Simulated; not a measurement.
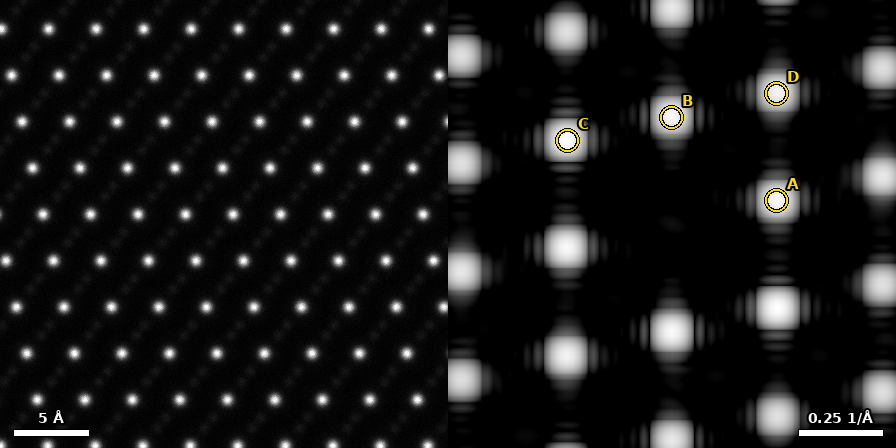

Dark-field STEM-like image of a crystal. The image is simulated as a sum over atoms of Z^1.7, blurred by a 0.58 Å probe (no channelling). The probe carries 25 % of its weight in a tail 2.5 times as wide. Shot noise was added.

The right panel is the modulus of the image's Fourier transform on a logarithmic scale.

Question: Which lattice spacings do the marked spots stand for, and what angle do A and B enclose?

Answer: A: 3.1 Å, B: 3.1 Å, C: 2.5 Å, D: 2.0 Å; A and B enclose about 77°.

The crystal is SrO2 (I4/mmm, No. 139) along [111]; the spots are (-1 0 1), (0 -1 1), (1 -1 0) and (-1 -1 2). Atomic positions: a calculation's starting geometry.

The PBEsol single point behind this (3 atoms in its input) took 11 s on 4 threads of Arm Neoverse N1, with a peak memory of 0.5 GiB. The host was shared, so the time is rough. The program was a development build.
